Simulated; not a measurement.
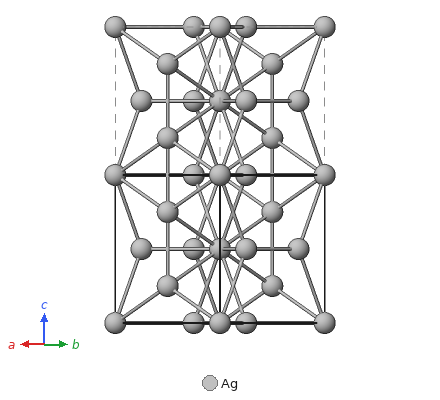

Ag (Pm-3n, No. 223): a calculation's starting geometry; the starting structure was generated, so it need not be a known form of this composition.

Space group Pm-3n (No. 223). a = 5.282 Å, b = 5.282 Å, c = 5.282 Å, α = 90.00°, β = 90.00°, γ = 90.00°
```
atom  site  symmetry       x       y       z
  Ag    2a      m-3.  0.0000  0.0000  0.0000
  Ag    6c     -4m.2  0.2500  0.0000  0.5000
```

What will a Z-contrast image along [110] show? Simulation: incoherent imaging, intensity Z^1.6 per atom, probe width 0.61 Å, thin sample. The probe carries 25 % of its weight in a tail 2.5 times as wide. The display is stretched by a gamma of 0.65; percentages refer to the linear signal.

The columns repeat on a rectangular net of 2.64 × 3.74 Å (plane group p2mm). All columns are alike (Ag). The shortest distance between visible columns is 0.93 Å in projection. Along the beam the structure repeats every 7.47 Å (by the cell; the image doesn't show it).

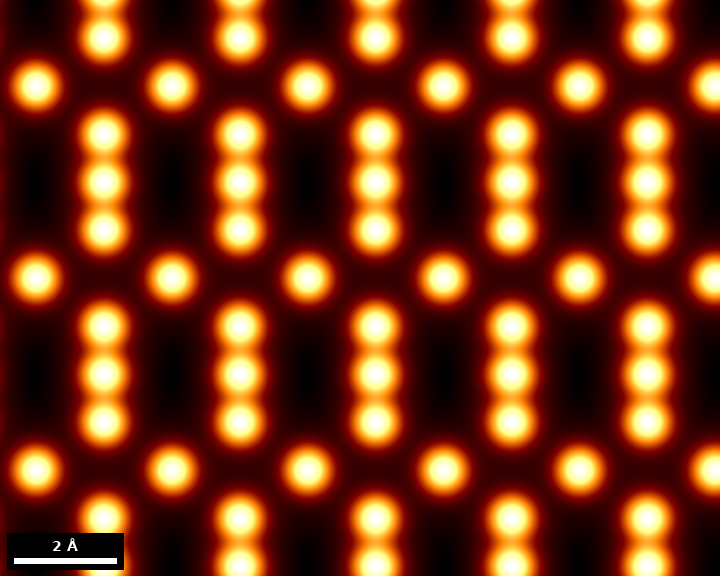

The simulated image.

Timing: the calculation behind this (8 atoms in its input) needed 7.3 s of wall time on 2 threads (processor not recorded). The program was a development build.
